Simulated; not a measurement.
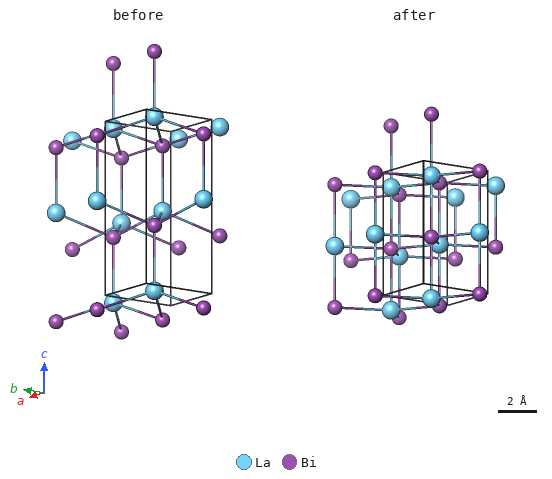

The structure of crystalline LaBi (built on the wurtzite type) before (left) and after (right) a relaxation, at one scale.

Style: ball-and-stick. Shown: the cell of the calculation, repeated 2 × 1 × 1 with one cell outlined, from a free direction.

Computed with DFT, PBEsol, plane waves, PAW. (plane-wave cutoff 420 eV; k-point mesh 6 × 6 × 2; occupations fermi dirac; smearing width 0.03 eV; no spin polarisation; cell and atoms relaxed; force threshold 0.01 eV/Å; at most 120 steps)

What changed between the two?

The largest moves relative to the cell, 0.41 Å, are those of La and Bi atoms. Largest moves by element: Bi 0.41 Å, La 0.41 Å. Cell: a = b 5.662 → 5.562 Å (−1.8 %), c 9.246 → 6.529 Å (−29.4 %). Volume −31.9 %. Among the contacts that change: Bi–La 5.779 → 3.265 Å, Bi–La 3.467 → 3.211 Å, Bi–La 3.467 → 3.264 Å. New near contacts form: Bi–La (5.78 → 3.27 Å). Among the angles between lasting bonds that change: Bi–La–Bi 109.5° → 90.0°, La–Bi–La 109.5° → 90.0°, Bi–La–Bi 109.5° → 120.0°. The space group (tolerance 0.01 Å) goes from P6_3mc (No. 186) to P6_3/mmc (No. 194). The energy falls by 2.326 eV per cell of the calculation in 8 accepted moves (11 points after the start). The largest force component goes from 0.073 to 0.0013 eV/Å. The pressure goes from −5.13 to 0.00 GPa. The line search rejected the trial steps at points 7, 9 of the run, counted from 0. The SCF was repeated once at an unchanged geometry on a basis and grid sized afresh for the cell, which shifted the energy by 2.2 meV per cell of the calculation at most.

Timing: the PBEsol relaxation behind this (4 atoms in its input) took 48 s of wall time on 2 threads of Intel Xeon Platinum 8488C (Sapphire Rapids), with a peak memory of 0.55 GiB. Launch command: `dft run input.yaml --threads 2 --pin off --max-ram 2211MiB --backend cpu --events-out ev --progress --plain --runs-dir out`. The host was shared with other jobs. The program was a development build.
